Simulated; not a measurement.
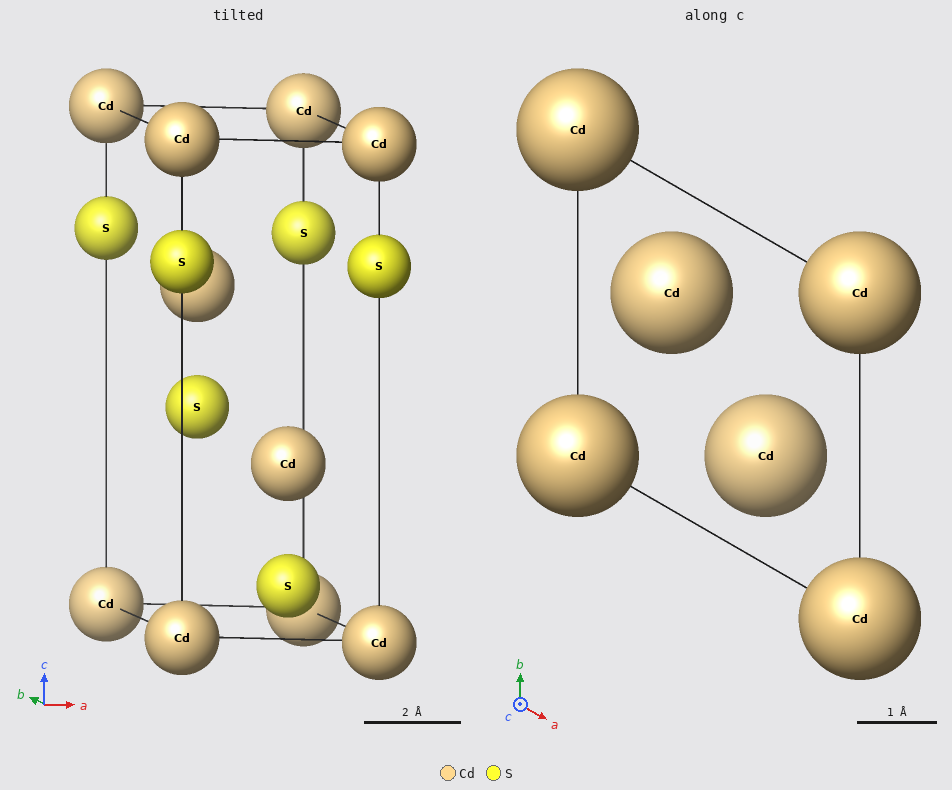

Shown here is a spheres-only view of the crystal, taken slightly off an axis and along the c axis. The parallelepiped is the conventional unit cell.

CdS, space group R3m (No. 160), a = 4.157 Å, b = 4.157 Å, c = 10.589 Å, α = 90.00°, β = 90.00°, γ = 120.00°. It goes back to a structure type filled with these elements by a generator (whether the compound takes this form wasn't checked). The cell was then strained or its atoms displaced on purpose. It went into a calculation with the program.

This one geometry was computed with an electronic-structure code (DFT, plane waves, PAW) at three levels of theory: HSE06, r2SCAN and PBE. It was relaxed with r2SCAN and then strained.

Q: How does the band gap change with the level of theory?

A: PBE: a gap of 0.94 eV, direct; r2SCAN: a gap of 1.38 eV, direct; HSE06: a gap of 1.94 eV, direct.

Q: Collect the results in a table.

A:
| level | cutoff (eV) | k-mesh of the run's cell | gap (eV) | pressure (GPa) |
| --- | --- | --- | --- | --- |
| HSE06 | 420 | 6×6×6 | 1.94 | -2.0 |
| r2SCAN | 500 | 8×8×8 | 1.38 | -2.2 |
| PBE | 420 | 8×8×8 | 0.94 | -0.8 |

Gaps are taken on the k-mesh, the band path or extra points of each run.

Wall-clock times with 2 atoms in the input: PBE single point, 9.7 s; r2SCAN single point, 21 s; HSE06 single point, 3.9 min. They ran on 2 threads (processor not recorded). Launch command: `dft run input.yaml --threads 2 --pin off --max-ram 2211MiB --backend cpu --events-out ev --progress --plain --runs-dir out`. This isn't a like-for-like benchmark. The program was a development build.
